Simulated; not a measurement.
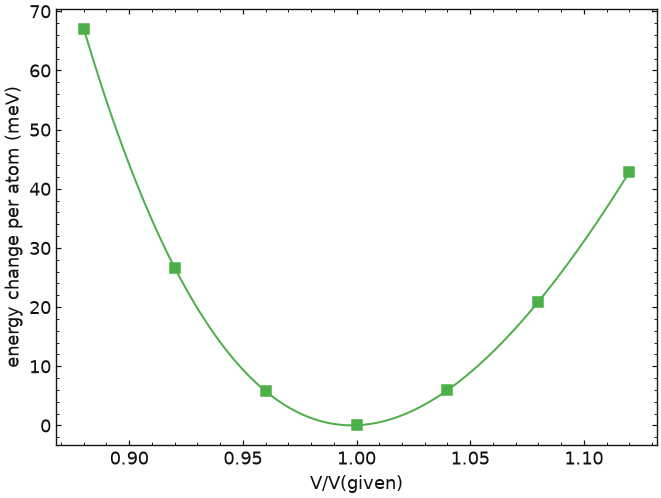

Plotted: energy change per atom against V/V(given) for Zn, space group P6/mmm (No. 191).

Starting cell:
```cif
data_structure
_symmetry_space_group_name_H-M 'P 1'
_symmetry_Int_Tables_number 1
_cell_length_a 4.3518
_cell_length_b 4.3518
_cell_length_c 2.6543
_cell_angle_alpha 90.000
_cell_angle_beta 90.000
_cell_angle_gamma 120.000
_cell_volume 43.53
loop_
_atom_site_label
_atom_site_type_symbol
_atom_site_fract_x
_atom_site_fract_y
_atom_site_fract_z
_atom_site_occupancy
Zn1 Zn 0.00000 0.00000 0.00000 1
Zn2 Zn 0.33333 0.66667 0.50000 1
Zn3 Zn 0.66667 0.33333 0.50000 1
```

How it was computed, with an electronic-structure code: plane-wave DFT, scalar-relativistic PAW made under PBE with cores redone for the functional, no dispersion; the given relaxed cell is scaled uniformly, energy at zero smearing counts from the unscaled cell, pressure at the given Fermi-Dirac smearing is positive in compression. Level: PBEsol, no spin polarisation.

wave cutoff 420 eV; smearing width 0.1 eV; k mesh 10×10×13.

V(given) is 14.51 Å³/atom.

Question: How stiff is the solid, and where is its volume at rest?

Answer: A third-order Birch–Murnaghan fit gives V0 = 14.48 Å³/atom, B0 = 81.1 GPa and B′ = 5.4.

Time and hardware: 7 timed runs behind this (PBEsol equation of state; inputs of 3 atoms) took 3.4 to 6.2 s of wall time each (median 3.9 s), on 2 threads of Intel Xeon Platinum 8259CL (Skylake/Cascade Lake). The hosts were shared with other jobs. The program was a development build.
